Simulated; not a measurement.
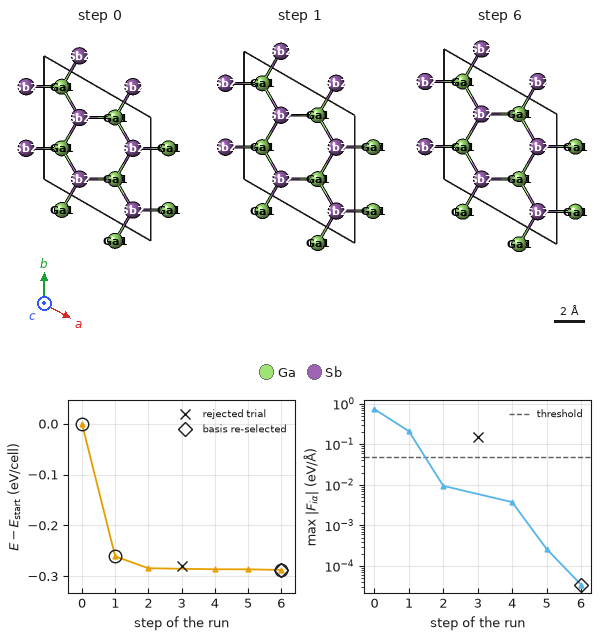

Frames of a relaxation of a slab of composition GaSb (coarse preliminary run), marked on the history of the run. A ball-and-stick model of the 2 × 2 repeat of the cell, outlined in the plane, without the vacuum, seen along the c axis.

The calculation used DFT PBE, scalar-relativistic, plane waves, PAW. Settings: plane-wave cutoff 420 eV; k-point mesh 6 × 6 × 1; occupations gaussian; smearing width 0.1 eV; no spin polarisation; cell and atoms relaxed; force threshold 0.05 eV/Å; at most 80 steps.

> What happens along the run?

The largest moves relative to the cell and the layer's centre, 0.078 Å, are those of Ga1 and Sb2. Ga1 goes along the normal (−c). Largest moves by element: Ga 0.078 Å, Sb 0.078 Å. In the plane the drawn cell goes a 8.291 → 8.751 Å (+5.6 %), b 8.291 → 8.751 Å (+5.6 %). Some distances before and after: Ga1–Sb2 2.453 → 2.621 Å. Among the angles between lasting bonds that change: Sb2–Ga1–Sb2 115.3° → 113.2°, Ga1–Sb2–Ga1 115.3° → 113.2°. The energy falls by 0.288 eV per cell of the calculation in 4 accepted moves (6 points after the start). The largest force component goes from 0.73 to under 0.0001 eV/Å. The line search rejected the trial step at point 3 of the run, counted from 0. The SCF was repeated once at an unchanged geometry on a basis and grid sized afresh for the cell, which shifted the energy by 1.2 meV per cell of the calculation at most. The program noted that it reset the height of the cell. The run took 13 s on 4 threads of Arm Neoverse V1, on a shared host, peak memory 0.64 GiB. Energy changes below include the shifts from bases selected anew. From step 0 to 1: Ga and Sb atoms move most (0.06 Å), energy −0.261 eV per cell of the calculation. From step 1 to 6: Ga and Sb atoms move most (0.02 Å), energy −26.8 meV per cell of the calculation.

| step | E − E(0), meV/atom | largest force component, eV/Å | note |
| --- | --- | --- | --- |
| 0 | 0.00 | 0.7327 |  |
| 1 | -130.39 | 0.2097 |  |
| 2 | -142.11 | 0.0095 |  |
| 3 | -140.35 | 0.1536 | rejected |
| 4 | -143.12 | 0.0038 |  |
| 5 | -143.16 | 0.0003 |  |
| 6 | -143.78 | 0.0000 | same geometry, new basis |
